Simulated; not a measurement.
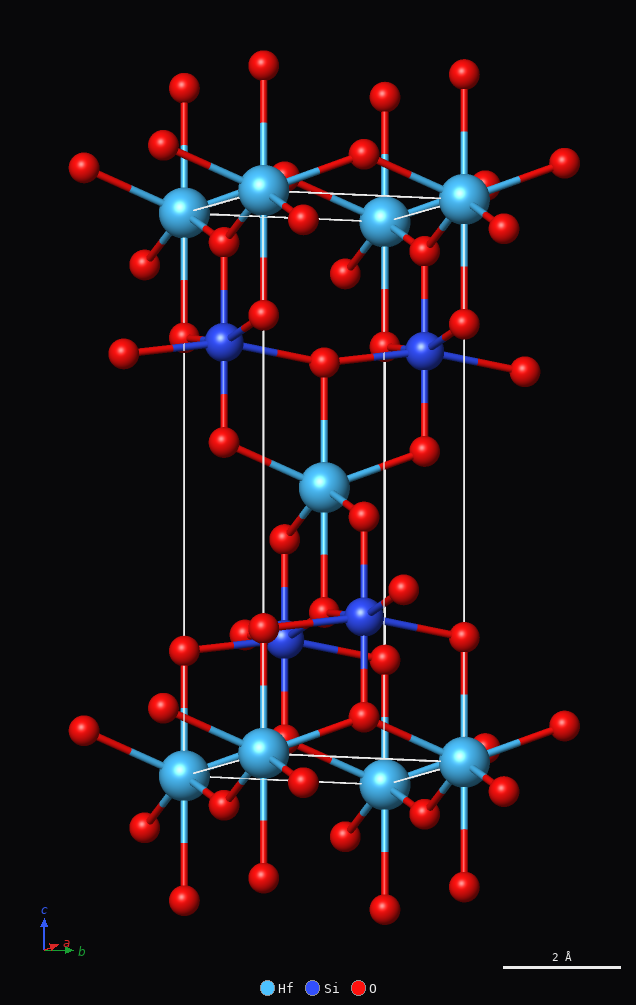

The figure gives a ball-and-stick picture of the atoms, viewed from a general direction. One conventional unit cell is framed, with atoms on its boundary repeated. A few atoms beyond the faces are included.

HfSiO₄, space group I-4m2 (No. 119), a = 3.72 Å, b = 3.72 Å, c = 9.76 Å, α = 90.00°, β = 90.00°, γ = 90.00°.

The calculation: difference of finished runs, DFT, PBE0, plane waves, PAW, with cutoff 420 eV.

What is the band gap, if any?

An insulator at this level, with a gap of 6.33 eV.

The structure comes from a structure type filled with these elements by a generator (whether the compound takes this form wasn't checked). Earlier steps of the study, as a rule a relaxation of our own, may have changed the cell and positions, so they can lie some per cent off the listed ones. It was run through an electronic-structure code as a DFT input.
